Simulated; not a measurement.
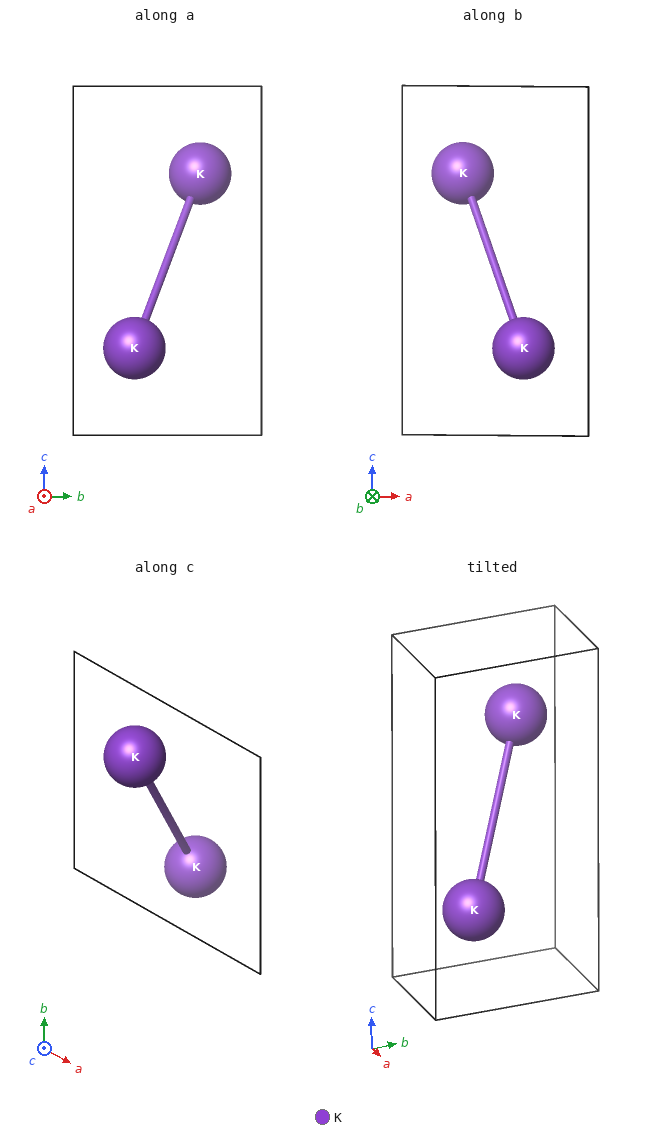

Drawn in the ball-and-stick manner and seen along the a axis, along the b axis, along the c axis and slightly off an axis. One unit cell is framed, with atoms on its boundary repeated.

Lattice parameters: a = 4.363 Å, b = 4.409 Å, c = 7.101 Å, α = 89.75°, β = 90.51°, γ = 119.65°. Put a along x and b in the xy plane.

Q: Reconstruct the structure as a POSCAR file, with free fractional coordinates to two decimals.

A:
```
K
1.0
     4.363    0.000    0.000
    -2.181    3.831    0.000
    -0.063    0.000    7.100
K
2
Direct
  0.33 0.67 0.75
  0.65 0.33 0.25
```

Starting structure: a structure type filled with this element by a generator (whether the element takes this form wasn't checked). Earlier steps of the study may have refined or changed the cell and positions. The program was used for an electronic-structure calculation on it.

Timing: the run behind this (2 atoms in its input) took 7.8 s of wall time on 2 threads of Arm Neoverse V1. The host was shared, so the time is rough. The program was a development build.
